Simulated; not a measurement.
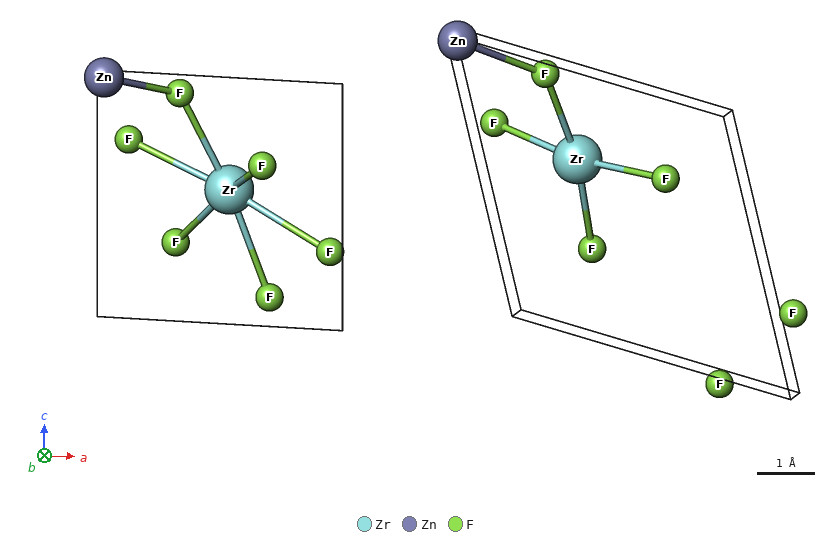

Two geometries of a crystal of ZrZnF6 (built on the LaAlH6-166 type type), drawn at one scale. One is the start of a relaxation, the other its converged end. A ball-and-stick model of the cell of the calculation, seen along the b axis.

These are results of DFT, PBEsol, plane waves, PAW, not measurements. Settings: plane-wave cutoff 420 eV; k-point mesh 4 × 4 × 4; occupations fermi dirac; smearing width 0.05 eV; no spin polarisation; cell and atoms relaxed; force threshold 0.01 eV/Å; at most 120 steps.

Question: Which of the two is the end point?

Answer: The right one is the relaxed one. Case: shaken. After 29 accepted moves (37 points after the start) the energy has fallen by 662 meV per atom. The largest force component goes from 2.4 to 0.00064 eV/Å. Pressure: 13.06 GPa at the start and 0.00 GPa at the end. The line search rejected the trial steps at points 9, 27 of the run, counted from 0. The SCF was repeated 6 times at an unchanged geometry on a basis and grid sized afresh for the cell, which shifted the energy by 79.5 meV per atom at most. The atom that moves furthest relative to the cell is the Zr atom (1.21 Å along [−3 0 2]). By element the largest moves are Zr 1.21 Å, F 0.97 Å, Zn 0.14 Å. The drawn cell changes as follows: a 4.331 → 5.118 Å (+18.2 %), b 4.297 → 4.823 Å (+12.2 %), c 4.346 → 5.118 Å (+17.8 %), α 92.4° → 90.0°, β 93.2° → 119.9°, γ 93.2° → 90.0°; the volume changes by +35.9 %. Near-neighbour distances that change, for instance: F–Zr 2.150 → 4.834 Å, F–Zr 2.243 → 4.834 Å, F–Zr 2.543 → 3.973 Å, F–Zr 2.703 → 3.973 Å. Near contacts open: F–Zr (2.15 → 4.83 Å), F–Zr (2.24 → 4.83 Å), F–Zr (2.54 → 3.97 Å), F–Zr (2.69 → 3.71 Å). Bond angles that change, for instance: F–Zr–F 166.3° → 98.2°, F–Zr–F 118.8° → 171.0°, Zr–F–Zn 90.5° → 141.2°. The space group (tolerance 0.01 Å) goes from P1 (No. 1) to P312 (No. 149).

Timing: the PBEsol relaxation behind this (8 atoms in its input) took 2.3 min on 4 threads of Arm Neoverse V2, with a peak memory of 0.47 GiB. The command was `dft run input.yaml --threads 4 --pin off --max-ram 4608MiB --backend cpu --events-out ev --progress --plain --runs-dir out`. The host was shared, so the time is rough. The program was a development build.
